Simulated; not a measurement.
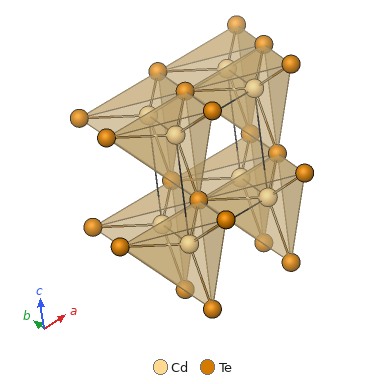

System: CdTe, space group F-43m (No. 216) (cell built by us, not taken from a database). The picture shows the cell.

The given structure:
```xyz
2
Lattice="0.0000 3.2445 3.2445 3.2445 0.0000 3.2445 3.2445 3.2445 0.0000" Properties=species:S:1:pos:R:3 pbc="T T T"
Cd    0.0000    0.0000    0.0000
Te    1.6223    1.6223    1.6223
```

Calculation: plane-wave density functional theory, PAW datasets, fixed occupations: proper piezoelectric stress tensor with relaxed ions (rows x y z of polarisation, columns xx yy zz yz xz xy, engineering shears) from finite strains and Berry phases. Level: PBEsol, no spin polarisation.

PAW set soft_2; wave cutoff 420 eV; k mesh 10×10×10.

Predict the piezoelectric tensor e in Voigt notation.

The largest components, equal in size at 0.031 C/m², are e14, e25 and e36. Three components exceed 1 % of the largest: e14 = 0.031, e25 = 0.031, e36 = 0.031 C/m².

|  | xx | yy | zz | yz | xz | xy |
| --- | --- | --- | --- | --- | --- | --- |
| x | 0.000 | 0.000 | 0.000 | 0.031 | 0.000 | 0.000 |
| y | 0.000 | 0.000 | 0.000 | 0.000 | 0.031 | 0.000 |
| z | 0.000 | 0.000 | 0.000 | 0.000 | 0.000 | 0.031 |

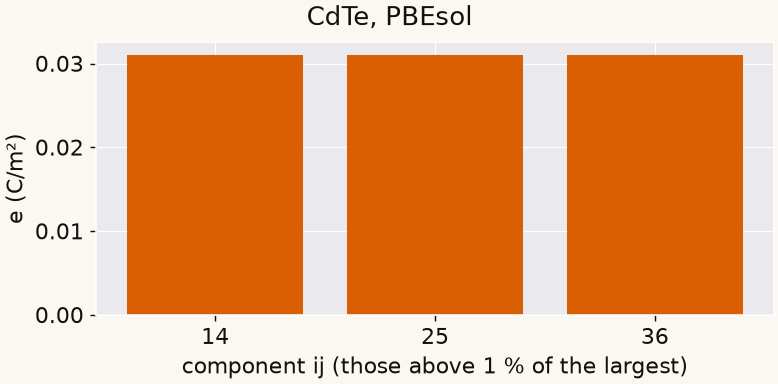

The PBEsol elastic-constant run behind this (2 atoms in its input) needed 58 s of wall time on 4 threads of Intel Xeon Platinum 8488C (Sapphire Rapids), with a peak memory of 0.91 GiB. Command: `dft run input.yaml --threads 4 --pin off --max-ram 9216MiB --backend cpu --events-out ev --progress --plain --runs-dir out`. The host was shared, so the time is rough. The program was a development build.
